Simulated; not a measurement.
One cell, run at 4 values of the k-point mesh.
The run: Ca (Fd-3m, 2 atoms in the cell), by DFT, PBE, PAW with the program's default frozen-core files, scalar-relativistic; cutoff 420 eV, Fermi–Dirac smearing of 0.05 eV.
ΔE is the free energy less its value at the densest setting, 15×15×15.
Dashed lines or grey bands mark the tolerance: 1 meV/atom.
Values: 3×3×3, 6×6×6, 8×8×8 and 15×15×15.

How do the results converge (to 1 meV/atom)?

Answer. The free energy is within 1 meV/atom of the densest setting's value from 8×8×8 on. It is off by +13 meV/atom at 3×3×3 and +2.7 meV/atom at 6×6×6. The energy doesn't approach its limit from one side: k-point sampling isn't variational.

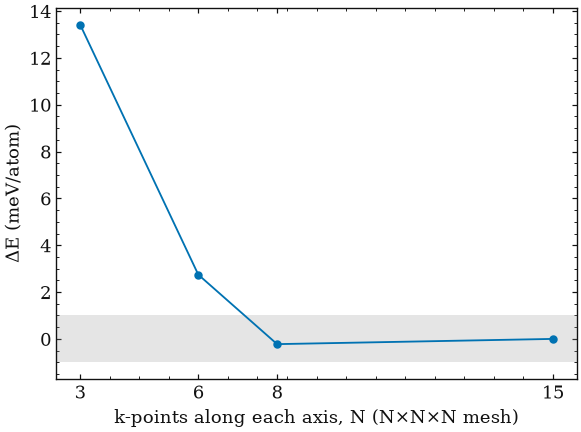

Cost: 4 timed runs behind this (inputs of 2 atoms) took 1.7 to 14 s of wall time each, on one thread (processor not recorded). The program was a development build.
